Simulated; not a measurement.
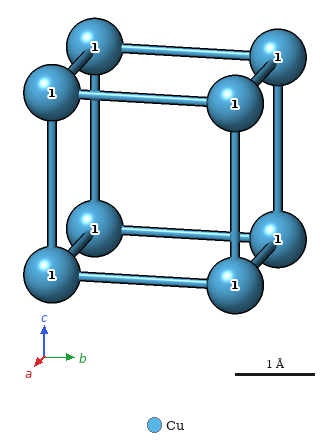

**Figure 1.** The structure as given in the input (ball-and-stick view of the cell of the calculation, seen slightly off an axis; atoms are numbered from 1 in the order of the input). Near neighbours in the crystal (not all of them lie inside the picture): Cu has 6 Cu at 2.41 Å.

**Run report: Cu, geometry relaxation**

Cu (Pm-3m, 1 atom in the cell), computed with DFT PBE, scalar-relativistic, plane waves, PAW, no spin polarisation.

The structure was built on a prototype by a generator; it need not be a known phase. It belongs to a series of runs on one base structure; here: simple cubic type (Pm-3m, No. 221). Figures and captions count atoms from 1; the log counts them from 0 in places.

**The program's output**
```
Engine: dft, x86_64-unknown-linux-gnu
Pseudopotentials: kind: paw
Pseudopotential: Cu, paw, valence charge 19, recommended cutoff 420 eV (normal), Cu.paw
Functional definition: PBE
  parameter kappa = 0.804
  parameter beta = 0.06672455060314922
  exchange = pbe_x(kappa = kappa, mu = beta*pi^2/3)
  correlation = pbe_c(beta = beta)
Crystal: 1 atoms, lattice volume = 13.976 Å³
Basis set: ecut = 420 eV, 257 PW (Γ), exchange–correlation on 36×36×36 points (8 copies of the dense FFT grid, shifted against one another)
Bands: 14, of which v1, the nominal top of the filled ones, is band 10 counted from 1 (9 counted from 0)
Symmetry: 48 space group operations
Space group: Pm-3m (ITA 221), of the structure as read, at distance tolerance 2.4e-5 Å
k-points: 364 of 10648
Non-local potential: Cu, projectors of the file, l = 0: 3, l = 1: 2, l = 2: 3, l = 3: 1
PAW form: soft (Blöchl's): semilocal exchange-correlation on the pseudo side does not see the compensation charge
PAW one-centre angular grid: Cu, 590 points (default); XC on 64 Gauss nodes
Initial density: superposition of atomic densities (neutral atoms: chi_scale 0, normalization atom), corrected by the library's trained network
Initial wavefunctions: pseudopotential atomic-orbital guess
Functional: x = pbe(κ = 0.804, μ = 0.2195149727645171), c = pbe(β = 0.06672455060314922)
SCF iter   1: F=—  HF=-6624.704656 eV  |F-HF|=—  |Δ(HF+E_count)|=         —  Δρ=2.25e-3  dr2=4.02e-4  ethr=1.77e-3  ⟨swp⟩=5.5  Hψ=25589  notcnv=0
preconditioner: auto → none  [metal: Δε(μ)=0.033 eV  Ē_g=15.748 eV  σ=0.100 eV  W_gap=0.19  n_scr=6 (ndim 8)  ℏωp=32.9 eV  f_vac=0.000  D(μ)=0.29/eV (n_scr^D=0)  sad-step TF]
SCF iter   2: F=—  HF=-6624.704804 eV  |F-HF|=—  |Δ(HF+E_count)|=   1.48e-4  Δρ=1.14e-3  dr2=1.12e-4  ethr=2.11e-6  ⟨swp⟩=2.2  Hψ=10307  notcnv=0
SCF iter   3: F=—  HF=-6624.704826 eV  |F-HF|=—  |Δ(HF+E_count)|=   2.20e-5  Δρ=1.70e-4  dr2=2.47e-6  ethr=5.92e-7  ⟨swp⟩=1.7  Hψ=5463  notcnv=0
SCF iter   4: F=—  HF=-6624.704834 eV  |F-HF|=—  |Δ(HF+E_count)|=   7.49e-6  Δρ=2.76e-5  dr2=4.59e-8  ethr=1.30e-8  ⟨swp⟩=2.3  Hψ=6982  notcnv=0
iter 5 did not close the SCF: its close was put off for the readings that it lacked (scf_convergence_deferred on its scf_iter line)
SCF iter   5: F=-6624.704834 eV  HF=-6624.704834 eV  |F-HF|=3.41e-10  |Δ(HF+E_count)|=   2.69e-8  Δρ=2.73e-6  dr2=3.17e-10  ethr=2.41e-10  ⟨swp⟩=2.0  Hψ=7335  notcnv=0
SCF iter   6: F=-6624.704834 eV  HF=-6624.704834 eV  |F-HF|=4.00e-11  |Δ(HF+E_count)|=  9.67e-10  Δρ=1.19e-6  dr2=6.49e-11  ethr=1.67e-12  ⟨swp⟩=2.4  Hψ=17278  notcnv=0
SCF 1 converged in 6 iterations: F = -6624.704834 eV  dr2 = 6.49e-11
  greatest PAW one-centre occupation: 1.000 electrons in one spin orbital (limit 2), on the Cu atom at site 0 (counted from 0), in its partial waves of l = 0
relax step   1: F+E_penalty+E_count = -6624.70483375 eV  Δ(F+E_penalty+E_count) = +0.000e0 eV  max|allowed force component| = 0.000e0 eV/Å  Δτ_max = 0.0000 Å  P = -0.347 GPa  Ω = 13.976 Å³  (6 SCF iters, dr2 threshold 1.00e-7 eV, accepted)
Crystal: 1 atoms, lattice volume = 13.954 Å³
Initial density: handed on by an earlier stage of this run
Initial wavefunctions: those handed on with the density
iter 1 solved again at ethr=1.10e-7 eV; its pass at ethr=3.10e-3 eV (dr2=2.09e-5 eV) is discarded
SCF iter   1: F=—  HF=-6624.704882 eV  |F-HF|=—  |Δ(HF+E_count)|=         —  Δρ=4.72e-4  dr2=2.05e-5  ethr=1.10e-7  ⟨swp⟩=2.3  Hψ=30877  notcnv=0
preconditioner: auto → none  [metal: Δε(μ)=0.035 eV  Ē_g=15.749 eV  σ=0.100 eV  W_gap=0.20  n_scr=6 (ndim 8)  ℏωp=33.0 eV  f_vac=0.000  D(μ)=0.29/eV (n_scr^D=0)]
SCF iter   2: F=—  HF=-6624.704886 eV  |F-HF|=—  |Δ(HF+E_count)|=   3.43e-6  Δρ=3.86e-5  dr2=1.81e-7  ethr=1.08e-7  ⟨swp⟩=2.3  Hψ=6719  notcnv=0
SCF iter   3: F=—  HF=-6624.704885 eV  |F-HF|=—  |Δ(HF+E_count)|=   1.91e-7  Δρ=2.81e-5  dr2=1.05e-7  ethr=9.52e-10  ⟨swp⟩=2.5  Hψ=8120  notcnv=0
iter 4 did not close the SCF: its close was put off for the readings that it lacked (scf_convergence_deferred on its scf_iter line)
SCF iter   4: F=-6624.704885 eV  HF=-6624.704885 eV  |F-HF|=8.88e-10  |Δ(HF+E_count)|=   2.47e-8  Δρ=3.25e-6  dr2=5.57e-10  ethr=5.53e-10  ⟨swp⟩=2.1  Hψ=6915  notcnv=0
iter 5 did not close the SCF: its close was put off for the readings that it lacked (scf_convergence_deferred on its scf_iter line)
SCF iter   5: F=-6624.704885 eV  HF=-6624.704885 eV  |F-HF|=9.09e-13  |Δ(HF+E_count)|=   1.32e-9  Δρ=1.26e-7  dr2=1.69e-12  ethr=2.93e-12  ⟨swp⟩=2.0  Hψ=8545  notcnv=0
SCF iter   6: F=-6624.704885 eV  HF=-6624.704885 eV  |F-HF|=2.73e-12  |Δ(HF+E_count)|=    0.00e0  Δρ=1.26e-8  dr2=1.32e-14  ethr=1.00e-12  ⟨swp⟩=1.1  Hψ=11702  notcnv=0
SCF 2 converged in 6 iterations: F = -6624.704885 eV  dr2 = 1.32e-14
relax step   2: F+E_penalty+E_count = -6624.70488536 eV  Δ(F+E_penalty+E_count) = -5.162e-5 eV  max|allowed force component| = 0.000e0 eV/Å  Δτ_max = 0.0000 Å  P = -0.187 GPa  Ω = 13.954 Å³  energy of the carried Pulay correction = +1.450e-5 eV  (6 SCF iters, dr2 threshold 1.00e-7 eV, accepted)
Crystal: 1 atoms, lattice volume = 13.928 Å³
iter 1 solved again at ethr=1.46e-7 eV; its pass at ethr=3.10e-3 eV (dr2=2.77e-5 eV) is discarded
SCF iter   1: F=—  HF=-6624.704916 eV  |F-HF|=—  |Δ(HF+E_count)|=         —  Δρ=5.48e-4  dr2=2.76e-5  ethr=1.46e-7  ⟨swp⟩=2.4  Hψ=30864  notcnv=0
preconditioner: auto → none  [metal: Δε(μ)=0.036 eV  Ē_g=15.768 eV  σ=0.100 eV  W_gap=0.20  n_scr=6 (ndim 8)  ℏωp=33.0 eV  f_vac=0.000  D(μ)=0.29/eV (n_scr^D=0)]
SCF iter   2: F=—  HF=-6624.704918 eV  |F-HF|=—  |Δ(HF+E_count)|=   1.84e-6  Δρ=4.51e-5  dr2=2.41e-7  ethr=1.45e-7  ⟨swp⟩=2.3  Hψ=6777  notcnv=0
SCF iter   3: F=—  HF=-6624.704917 eV  |F-HF|=—  |Δ(HF+E_count)|=   2.53e-7  Δρ=3.22e-5  dr2=1.40e-7  ethr=1.27e-9  ⟨swp⟩=2.4  Hψ=7927  notcnv=0
iter 4 did not close the SCF: its close was put off for the readings that it lacked (scf_convergence_deferred on its scf_iter line)
SCF iter   4: F=-6624.704917 eV  HF=-6624.704917 eV  |F-HF|=1.18e-9  |Δ(HF+E_count)|=   3.27e-8  Δρ=3.79e-6  dr2=7.63e-10  ethr=7.34e-10  ⟨swp⟩=2.2  Hψ=7085  notcnv=0
iter 5 did not close the SCF: its close was put off for the readings that it lacked (scf_convergence_deferred on its scf_iter line)
SCF iter   5: F=-6624.704917 eV  HF=-6624.704917 eV  |F-HF|=1.82e-12  |Δ(HF+E_count)|=   1.77e-9  Δρ=1.07e-7  dr2=1.64e-12  ethr=4.01e-12  ⟨swp⟩=2.0  Hψ=8553  notcnv=0
SCF iter   6: F=-6624.704917 eV  HF=-6624.704917 eV  |F-HF|=1.82e-12  |Δ(HF+E_count)|=  2.73e-12  Δρ=1.68e-8  dr2=2.26e-14  ethr=1.00e-12  ⟨swp⟩=1.1  Hψ=11721  notcnv=0
SCF 3 converged in 6 iterations: F = -6624.704917 eV  dr2 = 2.26e-14
relax step   3: F+E_penalty+E_count = -6624.70491725 eV  Δ(F+E_penalty+E_count) = -3.188e-5 eV  max|allowed force component| = 0.000e0 eV/Å  Δτ_max = 0.0000 Å  P = +0.001 GPa  Ω = 13.928 Å³  energy of the carried Pulay correction = +3.138e-5 eV  (6 SCF iters, dr2 threshold 8.70e-8 eV, accepted)
Initial wavefunctions: pseudopotential atomic-orbital guess (no wavefunctions were taken with the density)
iter 1 solved again at ethr=2.70e-10 eV; its pass at ethr=3.10e-3 eV (dr2=5.14e-8 eV) is discarded
SCF iter   1: F=—  HF=-6624.704878 eV  |F-HF|=—  |Δ(HF+E_count)|=         —  Δρ=8.87e-6  dr2=1.42e-9  ethr=2.70e-10  ⟨swp⟩=4.2  Hψ=44754  notcnv=0
preconditioner: auto → none  [metal: Δε(μ)=0.036 eV  Ē_g=15.772 eV  σ=0.100 eV  W_gap=0.20  n_scr=6 (ndim 8)  ℏωp=33.0 eV  f_vac=0.000  D(μ)=0.29/eV (n_scr^D=0)]
SCF iter   2: F=—  HF=-6624.704885 eV  |F-HF|=—  |Δ(HF+E_count)|=   7.45e-6  Δρ=5.52e-6  dr2=1.72e-9  ethr=7.46e-12  ⟨swp⟩=2.0  Hψ=8556  notcnv=0
SCF iter   3: F=—  HF=-6624.704885 eV  |F-HF|=—  |Δ(HF+E_count)|=  7.19e-10  Δρ=1.99e-6  dr2=2.04e-10  ethr=7.46e-12  ⟨swp⟩=2.4  Hψ=6603  notcnv=0
iter 4 did not close the SCF: its close was put off for the readings that it lacked (scf_convergence_deferred on its scf_iter line)
SCF iter   4: F=-6624.704885 eV  HF=-6624.704885 eV  |F-HF|=0.00e0  |Δ(HF+E_count)|=  3.82e-11  Δρ=2.49e-7  dr2=2.33e-12  ethr=1.07e-12  ⟨swp⟩=2.1  Hψ=7081  notcnv=0
iter 5 did not close the SCF: its close was put off for the readings that it lacked (scf_convergence_deferred on its scf_iter line)
SCF iter   5: F=-6624.704885 eV  HF=-6624.704885 eV  |F-HF|=1.82e-12  |Δ(HF+E_count)|=  2.73e-12  Δρ=1.57e-8  dr2=5.51e-15  ethr=1.00e-12  ⟨swp⟩=1.0  Hψ=5096  notcnv=0
iter 6 did not close the SCF: its close was put off for the readings that it lacked (scf_convergence_deferred on its scf_iter line)
SCF iter   6: F=-6624.704885 eV  HF=-6624.704885 eV  |F-HF|=0.00e0  |Δ(HF+E_count)|=  1.82e-12  Δρ=3.79e-9  dr2=2.22e-16  ethr=1.00e-12  ⟨swp⟩=1.0  Hψ=5096  notcnv=0
iter 7 did not close the SCF: its close was put off for the readings that it lacked (scf_convergence_deferred on its scf_iter line)
SCF iter   7: F=-6624.704885 eV  HF=-6624.704885 eV  |F-HF|=9.09e-13  |Δ(HF+E_count)|=  9.09e-13  Δρ=1.74e-10  dr2=1.36e-18  ethr=1.00e-12  ⟨swp⟩=1.0  Hψ=5096  notcnv=0
SCF iter   8: F=-6624.704885 eV  HF=-6624.704885 eV  |F-HF|=0.00e0  |Δ(HF+E_count)|=  9.09e-13  Δρ=1.72e-11  dr2=7.55e-21  ethr=1.00e-12  ⟨swp⟩=1.5  Hψ=12273  notcnv=0
SCF 4 converged in 8 iterations: F = -6624.704885 eV  dr2 = 7.55e-21
relax step   4: F+E_penalty+E_count = -6624.70488538 eV  Δ(F+E_penalty+E_count) = +3.187e-5 eV  max|allowed force component| = 0.000e0 eV/Å  Δτ_max = 0.0000 Å  P = +0.004 GPa  Ω = 13.928 Å³  stress off target by 3.67e-3 GPa  SCF on the basis re-selected at this cell (its energy is not comparable with the rows above)  (8 SCF iters)
```

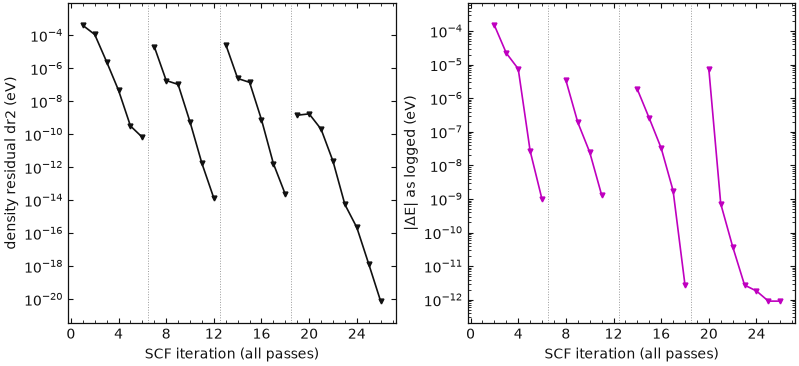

**Figure 2.** Convergence of the self-consistent field: density residual dr2 and size of the energy change against the SCF iteration. The dotted lines part the SCF passes of the relaxation: geometry steps, rejected trials and re-solves on a re-selected basis. The passes take 6, 6, 6 and 8 iterations.

```
basis re-selected at this cell: Δ(F+E_penalty+E_count) = +3.187e-5 eV, ΔP = +0.002 GPa vs the last step (what re-selecting the basis moved, of the pressure what is left beyond the Pulay correction that the steps carried, after the strain that the cell walked since its last selection, with what the two solves' SCF thresholds leave and, on support functions, any second-order correction that the steps lacked; it is no measure of the basis error at this ecutwfc). This SCF's stress stands 3.67e-3 GPa from its target on what of the cell is left free (relax.cell.stress_tol is 5.00e-2 GPa) and its largest allowed force component is 0.00e0 eV/Å (relax.f_tol is 1.00e-2 eV/Å): within both
SCF converged after 8 iterations
Free energy (F): -6624.704885 eV
Harris-Foulkes:  -6624.704885 eV  (|F-HF|=0.00e0)
Internal energy: -6624.703449 eV  (E = F + TS)
E sigma→0 (E₀):  -6624.704167 eV
Entropy (-TS):   -0.001437 eV (-1.437 meV/atom)
Fermi energy:    13.324982 eV
--- Per-component energies (eV) ---
  E_band       = -416.047201
  E_kinetic    = 299.807319
  E_local      = -4458.432450  (includes V_loc(G=0)·N_el)
  E_nonlocal   = 392.573193
  E_hartree    = 1960.486060
  E_xc         = -88.627828
  E_vxc        = -114.302646  (∫ρ·V_xc dr)
  E_paw        = -1665.470832  (= ΣΔE_a)
  E_vpaw       = -456.665110  (= ΣTr[D̂ρ^β])
  E_aug_tail   = 0.000373  (compensation charges beyond the density's cutoff)
  E_ewald      = -3065.039282
  E_smearing   = -0.001437  (= −TS)
  E_closure    = -0.000000  (closes the sum)
  Σ components = -6624.704885   (vs F -6624.704885, Δ=0.00e0)
--- Forces (eV/Å), atoms counted from 1 ---
  atom   1  Cu     0.00000000     0.00000000     0.00000000
  max |Σ_I F_I| component: 9.24e-32 eV/Å
--- Stress (GPa, compression-positive) ---
        0.003672      -0.000000       0.000000
       -0.000000       0.003672      -0.000000
        0.000000      -0.000000       0.003672
  P = ⅓ Tr σ = 0.0037 GPa (0.037 kbar)
--- Band table (eV; the first three rows and the last of 364) ---
  k-point 0: bands = ["-98.8170", "-56.1359", "-56.1359", "-56.1359", "5.3086", "9.5830", "9.5830", "12.0843", "12.0843", "12.0843", "30.8212", "30.8212", "30.8212", "34.2628"]
  k-point 1: bands = ["-98.8168", "-56.1382", "-56.1357", "-56.1357", "5.3650", "9.5893", "9.6040", "12.0675", "12.0675", "12.0857", "29.8985", "30.8936", "30.8936", "34.2878"]
  k-point 2: bands = ["-98.8161", "-56.1449", "-56.1352", "-56.1352", "5.5329", "9.6078", "9.6662", "12.0188", "12.0188", "12.0897", "28.1748", "31.1090", "31.1090", "34.3629"]
  k-point 363: bands = ["-98.7851", "-56.2268", "-56.2268", "-56.2268", "9.9109", "9.9109", "9.9109", "12.6665", "12.6665", "23.3104", "23.3104", "23.3104", "26.6905", "28.6534"]
--- Relaxed structure (3 steps of the walk, 3 accepted, 1 SCFs on fresh bases) ---
  F+E_penalty+E_count = -6624.70488538 eV   max|allowed force component| = 0.000e0 eV/Å   (the final SCF, on the basis selected at the relaxed cell)
  cell:  # Å, volume = 13.9282 Å³
    - [2.406012245951894, -1.0271626370065257e-33, -3.209883240645393e-35]
    - [-1.0271626370065257e-33, 2.406012245951894, 3.209883240645393e-35]
    - [-3.209883240645393e-35, 3.209883240645393e-35, 2.406012245951894]
  atoms:
    - { symbol: Cu, position: [0.0, 0.0, 0.0] }
```

This output came from the following input.

**Input file**
```yaml
crystal:
  lattice:
    - [2.4087840744, 0.0, 0.0]
    - [0.0, 2.4087840744, 0.0]
    - [0.0, 0.0, 2.4087840744]
  atoms:
    - { symbol: Cu, position: [0.0, 0.0, 0.0] }
basis:
  ecutwfc: 420
kpoints:
  mp_grid: { grid: [22, 22, 22] }
hamiltonian:
  xc: pbe
scf:
  occupations: { method: gaussian, width: 0.1 }
output:
  forces: true
  stress: true
  eigenvalues: true
relax:
  adjacent_minimum: "off"
  f_tol: 0.01
  max_steps: 80
  cell: { stress_tol: 0.05 }
```

**Key numbers**

```tsv
quantity	value
outcome	converged
space group (tolerance 0.01 Å)	Pm-3m (221)
electrons treated	19
free energy	−6624.7049 eV
Fermi energy	13.325 eV
gap on the k-point mesh	none (metallic)
pressure	0.00 GPa
final volume	13.93 Å³
largest force (length of the vector) at the end	under 0.001 eV/Å
final cell	a = 2.406 Å, b = 2.406 Å, c = 2.406 Å, α = 90.00°, β = 90.00°, γ = 90.00°
hardware	1 thread of an x86-64 CPU, shared host
wall time	12 s
peak memory	0.41 GiB
```
